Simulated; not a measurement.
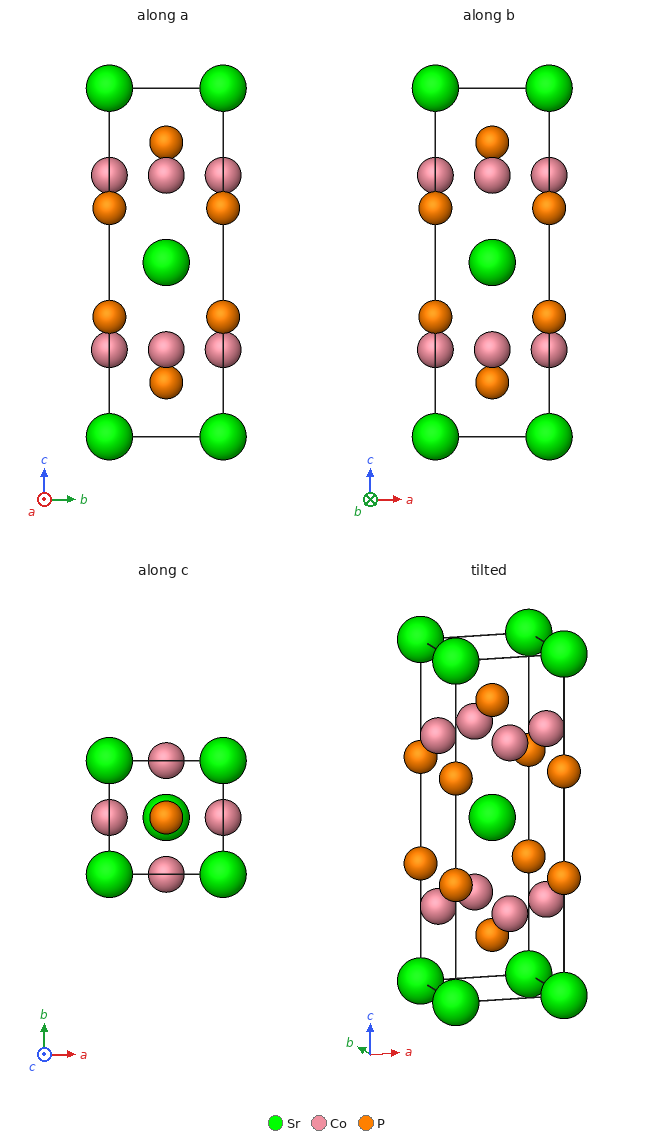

Crystal structure, spheres-only style, seen along the a axis, along the b axis, along the c axis and slightly off an axis. The box is the conventional unit cell; atoms on or close to its faces, edges and corners are drawn wherever they repeat.

Lattice parameters: a = 3.8222 Å, b = 3.8222 Å, c = 11.7126 Å, α = 90.000°, β = 90.000°, γ = 90.000°.

Transcribe the picture into a CIF in P1 with every atom of the cell, with free fractional coordinates to two decimals.

```cif
data_structure
_symmetry_space_group_name_H-M 'P 1'
_symmetry_Int_Tables_number 1
_cell_length_a 3.8222
_cell_length_b 3.8222
_cell_length_c 11.7126
_cell_angle_alpha 90.000
_cell_angle_beta 90.000
_cell_angle_gamma 90.000
_cell_volume 171.11
loop_
_atom_site_label
_atom_site_type_symbol
_atom_site_fract_x
_atom_site_fract_y
_atom_site_fract_z
_atom_site_occupancy
Sr1 Sr 0.00 0.00 0.00 1
Co1 Co 0.00 0.50 0.25 1
Co2 Co 0.50 0.00 0.25 1
P1 P 0.00 0.00 0.34 1
P2 P 0.50 0.50 0.16 1
Sr2 Sr 0.50 0.50 0.50 1
Co3 Co 0.50 0.00 0.75 1
Co4 Co 0.00 0.50 0.75 1
P3 P 0.50 0.50 0.84 1
P4 P 0.00 0.00 0.66 1
```

The structure was taken from a structure type known for this compound. It was relaxed at fixed volume with DFT r2SCAN, scalar-relativistic, plane waves, PAW.

Run time: the r2SCAN fixed-volume relaxation behind this (5 atoms in its input) took 3.1 min (wall time) on 4 threads of Arm Neoverse V1, with a peak memory of 1.4 GiB. Command: `dft run input.yaml --threads 4 --pin off --max-ram 7168MiB --backend cpu --events-out ev --progress --plain --runs-dir out`. The host was shared, so the time is rough. The program was a development build.
